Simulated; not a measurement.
## Two runs on ThS

System: ThS (I4mm, 2 atoms in the cell).
Method of run 1: DFT PBE, scalar-relativistic, plane waves, PAW, no spin polarisation.

Text and figures count atoms from 1; the logs count them from 0 in places.

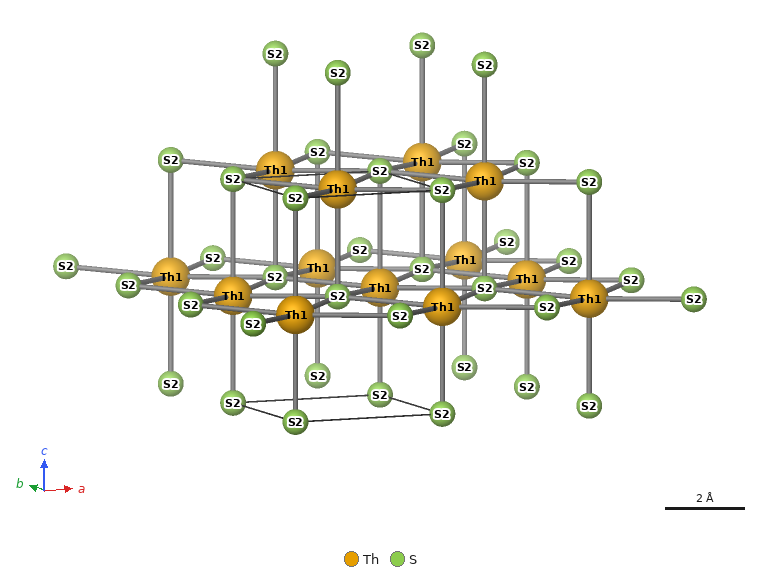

Figure 1. The structure (ball-and-stick view of the cell 2 times as large as that of the calculation, set on its symmetry axes, repeated 2 × 2 × 1, seen slightly off an axis; bonded neighbours outside the cell are drawn too; atoms are numbered from 1 in the order of the input). Near neighbours in the crystal (not all of them lie inside the picture): Th has 6 S at 2.74 to 2.98 Å; S has 6 Th at 2.74 to 2.98 Å.

Input file, run 1:
```yaml
crystal:
  lattice:
    - [0.0, 2.8573685054, 2.8573685054]
    - [2.8573685054, 0.0, 2.8573685054]
    - [2.8573685054, 2.8573685054, 0.0]
  atoms:
    - { symbol: Th, position: [0.5209983416, 0.5209983416, 0.4790016584] }
    - { symbol: S, position: [0.0, 0.0, 0.0] }
basis:
  ecutwfc: 420
  ecutrho_ratio: 4
kpoints:
  mp_grid: { grid: [10, 10, 10] }
hamiltonian:
  xc: pbe
scf:
  occupations: { method: gaussian, width: 0.05 }
output:
  forces: true
  stress: true
  eigenvalues: true
```

Hardware: 2 threads of an x86-64 CPU, shared host.

Output, shortened to warnings, some set-up lines, iterations and results (run 1):
```
Basis set: ecut = 420 eV, 941 PW (Γ), exchange–correlation on 60×60×60 points (8 copies of the dense FFT grid, shifted against one another)
Symmetry: 8 space group operations
k-points: 102 of 1000 (time reversal used)
Initial density: superposition of atomic densities (neutral atoms: chi_scale 0, normalization atom), corrected by the library's trained network
[...]
SCF iter   1: F=—  HF=-14139.383644 eV  |F-HF|=—  |Δ(HF+E_count)|=         —  Δρ=2.89e-3  dr2=2.04e-3  ethr=1.77e-3  ⟨swp⟩=4.7  Hψ=6817  notcnv=0
SCF iter   2: F=—  HF=-14139.382948 eV  |F-HF|=—  |Δ(HF+E_count)|=   6.96e-4  Δρ=1.53e-3  dr2=4.97e-4  ethr=1.13e-5  ⟨swp⟩=2.2  Hψ=3252  notcnv=0
SCF iter   3: F=—  HF=-14139.383359 eV  |F-HF|=—  |Δ(HF+E_count)|=   4.11e-4  Δρ=2.77e-4  dr2=1.36e-5  ethr=2.76e-6  ⟨swp⟩=2.9  Hψ=2240  notcnv=0
SCF iter   4: F=—  HF=-14139.383380 eV  |F-HF|=—  |Δ(HF+E_count)|=   2.13e-5  Δρ=9.08e-5  dr2=2.15e-6  ethr=7.53e-8  ⟨swp⟩=2.8  Hψ=1937  notcnv=0
SCF iter   5: F=-14139.383382 eV  HF=-14139.383382 eV  |F-HF|=5.50e-9  |Δ(HF+E_count)|=   1.39e-6  Δρ=1.36e-5  dr2=9.73e-8  ethr=1.19e-8  ⟨swp⟩=2.9  Hψ=2150  notcnv=0
SCF iter   6: F=-14139.383382 eV  HF=-14139.383382 eV  |F-HF|=1.42e-9  |Δ(HF+E_count)|=   2.27e-8  Δρ=3.71e-6  dr2=6.22e-9  ethr=5.41e-10  ⟨swp⟩=2.9  Hψ=5319  notcnv=0
SCF 1 converged in 6 iterations: F = -14139.383382 eV  dr2 = 6.22e-9
SCF converged after 6 iterations
Free energy (F): -14139.383382 eV
Harris-Foulkes:  -14139.383382 eV  (|F-HF|=1.42e-9)
Internal energy: -14139.381628 eV  (E = F + TS)
E sigma→0 (E₀):  -14139.382505 eV
Entropy (-TS):   -0.001753 eV (-0.877 meV/atom)
Fermi energy:    14.932878 eV
--- Per-component energies (eV) ---
  E_band       = 18.949022
  E_kinetic    = 336.986451
  E_local      = -394.173339  (includes V_loc(G=0)·N_el)
  E_nonlocal   = 188.289491
  E_hartree    = 103.883635
  E_xc         = -487.469924
  E_vxc        = -267.227884  (∫ρ·V_xc dr)
  E_paw        = -12650.132221  (= ΣΔE_a)
  E_vpaw       = -52.692945  (= ΣTr[D̂ρ^β])
  E_aug_tail   = 0.000001  (compensation charges beyond the density's cutoff)
  E_ewald      = -1236.765723
  E_smearing   = -0.001753  (= −TS)
  E_closure    = -0.000000  (closes the sum)
  Σ components = -14139.383382   (vs F -14139.383382, Δ=0.00e0)
--- Forces (eV/Å), atoms counted from 1 ---
  atom   1  Th     0.00000000     0.00000000    -0.99627574
  atom   2  S     -0.00000000    -0.00000000     0.99628146
  max |Σ_I F_I| component: 5.72e-6 eV/Å
--- Stress (GPa, compression-positive) ---
        0.062177       0.000000       0.000000
        0.000000       0.062177       0.000000
        0.000000       0.000000       1.903424
  P = ⅓ Tr σ = 0.6759 GPa (6.759 kbar)
```

Run 2 used a changed input.

The two runs side by side:

```csv
quantity,run 1,run 2
outcome,converged,converged
free energy per atom (eV),−7069.6917,−7069.7211
"energy per atom, smearing taken to zero (eV)",−7069.6913,−7069.7207
gap on the mesh (eV),0.00,0.00
pressure (GPa),0.68,0.01
largest force (eV/Å),0.996,0.000
SCF iterations,6,7
irreducible k-points,102,47
plane waves at Γ,941,941
wall time (shared host),4.3 s,1.8 s
```

Which change of the input explains these differences?

The change (lines with − go, lines with + come):
```diff
-    - { symbol: Th, position: [0.5209983416, 0.5209983416, 0.4790016584] }
+    - { symbol: Th, position: [0.5, 0.5, 0.5] }
```

With the same functional and potentials, run 2 lies 29.4 meV per atom lower. The pressure goes from 0.68 to 0.01 GPa. The largest force goes from 0.996 to 0.000 eV/Å. The SCF takes 7 iterations against 6. The irreducible k-points go from 102 to 47.

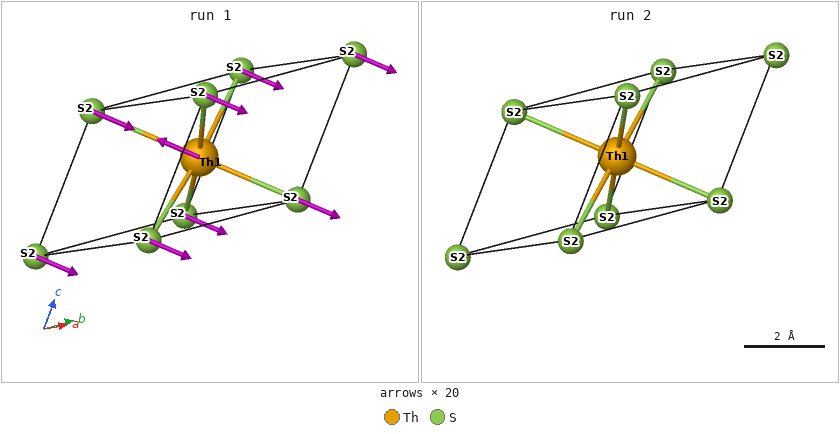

Figure 2. The two input geometries at one scale (ball-and-stick view of the cell of the calculation, seen at an oblique angle). The pink arrows on the first give the shifts of the atoms relative to the cell, magnified 20 times. The largest moves, 0.060 Å, are those of Th1 and S2. By element the largest moves are Th 0.060 Å, S 0.060 Å. The cell doesn't change. Among the contacts that change: Th1–S2 2.737 → 2.857 Å.

Output, shortened to warnings, some set-up lines, iterations and results (run 2):
```
Basis set: ecut = 420 eV, 941 PW (Γ), exchange–correlation on 60×60×60 points (8 copies of the dense FFT grid, shifted against one another)
Symmetry: 48 space group operations
k-points: 47 of 1000
Initial density: superposition of atomic densities (neutral atoms: chi_scale 0, normalization atom), corrected by the library's trained network
[...]
SCF iter   1: F=—  HF=-14139.442629 eV  |F-HF|=—  |Δ(HF+E_count)|=         —  Δρ=2.61e-3  dr2=1.92e-3  ethr=1.77e-3  ⟨swp⟩=4.6  Hψ=3134  notcnv=0
SCF iter   2: F=—  HF=-14139.441904 eV  |F-HF|=—  |Δ(HF+E_count)|=   7.26e-4  Δρ=1.21e-3  dr2=3.55e-4  ethr=1.07e-5  ⟨swp⟩=2.0  Hψ=1595  notcnv=0  defer=1
SCF iter   3: F=—  HF=-14139.442084 eV  |F-HF|=—  |Δ(HF+E_count)|=   1.80e-4  Δρ=6.75e-4  dr2=7.45e-5  ethr=1.97e-6  ⟨swp⟩=2.0  Hψ=860  notcnv=0  defer=1
SCF iter   4: F=—  HF=-14139.442205 eV  |F-HF|=—  |Δ(HF+E_count)|=   1.21e-4  Δρ=2.97e-4  dr2=1.30e-5  ethr=4.14e-7  ⟨swp⟩=2.0  Hψ=780  notcnv=0  defer=1
SCF iter   5: F=—  HF=-14139.442231 eV  |F-HF|=—  |Δ(HF+E_count)|=   2.58e-5  Δρ=8.33e-5  dr2=9.55e-7  ethr=7.20e-8  ⟨swp⟩=2.9  Hψ=1043  notcnv=0  defer=1
SCF iter   6: F=—  HF=-14139.442232 eV  |F-HF|=—  |Δ(HF+E_count)|=   1.25e-6  Δρ=3.94e-5  dr2=2.34e-7  ethr=5.30e-9  ⟨swp⟩=2.7  Hψ=992  notcnv=0  defer=1
SCF iter   7: F=-14139.442232 eV  HF=-14139.442232 eV  |F-HF|=3.22e-9  |Δ(HF+E_count)|=   1.71e-8  Δρ=1.26e-5  dr2=2.24e-8  ethr=5.56e-10  ⟨swp⟩=4.1  Hψ=2103  notcnv=0
SCF 1 converged in 7 iterations: F = -14139.442232 eV  dr2 = 2.24e-8
SCF converged after 7 iterations
Free energy (F): -14139.442232 eV
Harris-Foulkes:  -14139.442232 eV  (|F-HF|=3.22e-9)
Internal energy: -14139.440737 eV  (E = F + TS)
E sigma→0 (E₀):  -14139.441484 eV
Entropy (-TS):   -0.001495 eV (-0.748 meV/atom)
Fermi energy:    14.952973 eV
--- Per-component energies (eV) ---
  E_band       = 18.981554
  E_kinetic    = 336.749442
  E_local      = -392.786585  (includes V_loc(G=0)·N_el)
  E_nonlocal   = 188.276466
  E_hartree    = 103.289150
  E_xc         = -487.394719
  E_vxc        = -267.130237  (∫ρ·V_xc dr)
  E_paw        = -12650.134836  (= ΣΔE_a)
  E_vpaw       = -52.705814  (= ΣTr[D̂ρ^β])
  E_aug_tail   = 0.000002  (compensation charges beyond the density's cutoff)
  E_ewald      = -1237.439656
  E_smearing   = -0.001495  (= −TS)
  E_closure    = -0.000000  (closes the sum)
  Σ components = -14139.442232   (vs F -14139.442232, Δ=0.00e0)
--- Forces (eV/Å), atoms counted from 1 ---
  atom   1  Th     0.00000000     0.00000000    -0.00000000
  atom   2  S     -0.00000000     0.00000000     0.00000000
  max |Σ_I F_I| component: 5.32e-30 eV/Å
--- Stress (GPa, compression-positive) ---
        0.014172      -0.000000       0.000000
       -0.000000       0.014172      -0.000000
        0.000000      -0.000000       0.014172
  P = ⅓ Tr σ = 0.0142 GPa (0.142 kbar)
```

For both runs: Spin–orbit coupling is left out, which matters for Th.
